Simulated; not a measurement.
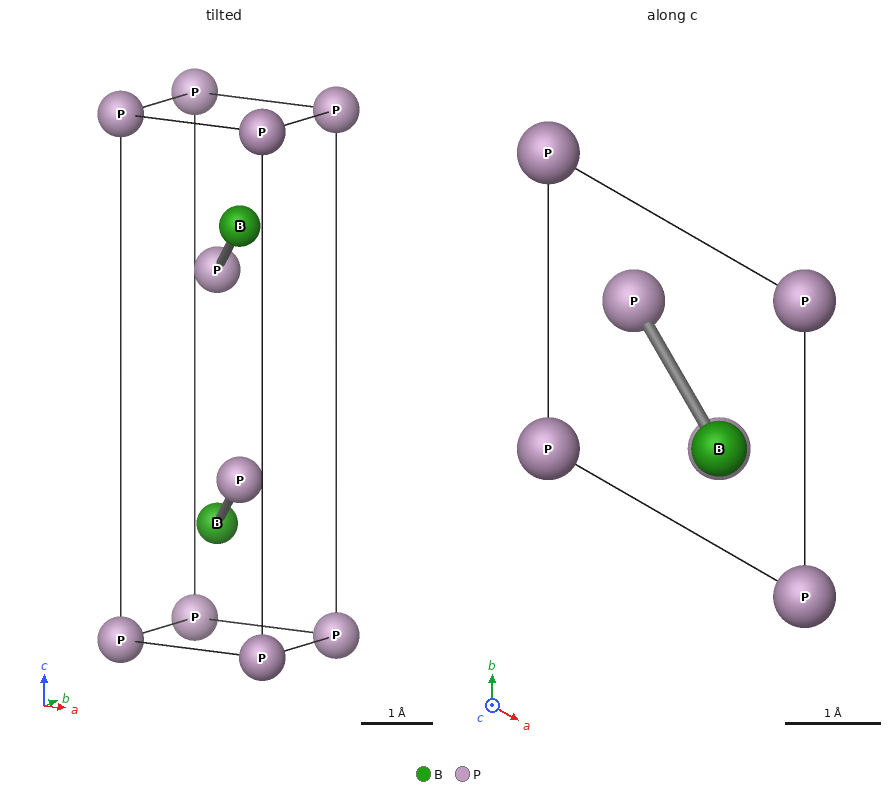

Ball-and-stick representation of a periodic structure, projected slightly off an axis and along the c axis. The wireframe shows the conventional unit cell. Cell: a = 3.11 Å, b = 3.11 Å, c = 7.52 Å, α = 90.00°, β = 90.00°, γ = 120.00°.

The starting point was a structure type filled with these elements by a generator (whether the compound takes this form wasn't checked). Earlier steps of the study, as a rule a relaxation of our own, may have changed the cell and positions, so they can lie some per cent off the listed ones. It was run through an electronic-structure code as a DFT input.

> What can be read from this drawing?

The stoichiometry is B₂P₃. The atoms follow space group P-3m1 (No. 164); the Bravais lattice is primitive hexagonal. The cell has 5 atoms, namely 2 B, 3 P. The neighbours of B are three P in a trigonal pyramidal arrangement at about 2.0 Å. P takes two kinds of site: 2d with three B in a trigonal pyramidal arrangement at about 2.0 Å; 1a with no bonds drawn. The contacts within bonding distance build BP layers parallel to (001); some P atoms get no bond from the drawing's distance rule.

Theory: DFT PBE, scalar-relativistic, plane waves, PAW. Numerical settings: a kinetic-energy cutoff of 420 eV, k-point mesh 12×12×6, Gaussian smearing of 0.1 eV, no spin polarisation.

> Metal or not?

No gap: in this calculation bands cross the Fermi level.

> Give the Bader charge of each element.

B +0.08 e; P -0.18 to +0.18 e.

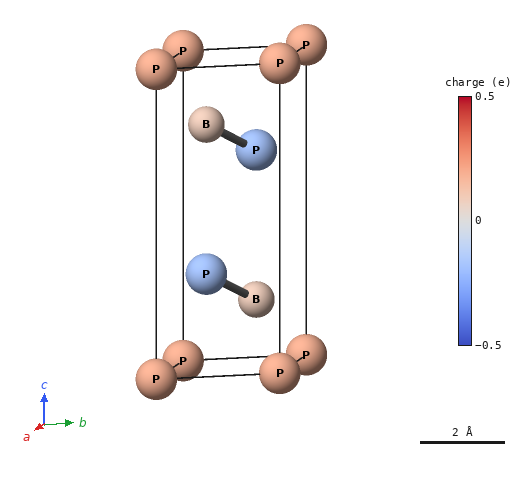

The atoms coloured by those charges. The run's cell of 5 atoms is drawn.

> Is the geometry at rest?

Yes. All forces vanish to within 0.01 eV/Å. The pressure is 0.0 GPa, close to zero.

The PBE single point behind this (5 atoms in its input) took 64 s on one thread of Arm Neoverse V1, with a peak memory of 0.41 GiB. Launch command: `dft run input.yaml --threads 1 --pin off --max-ram 2560MiB --backend cpu --events-out ev --progress --plain --runs-dir out`. The host was shared, so the time is rough. The program was a development build.
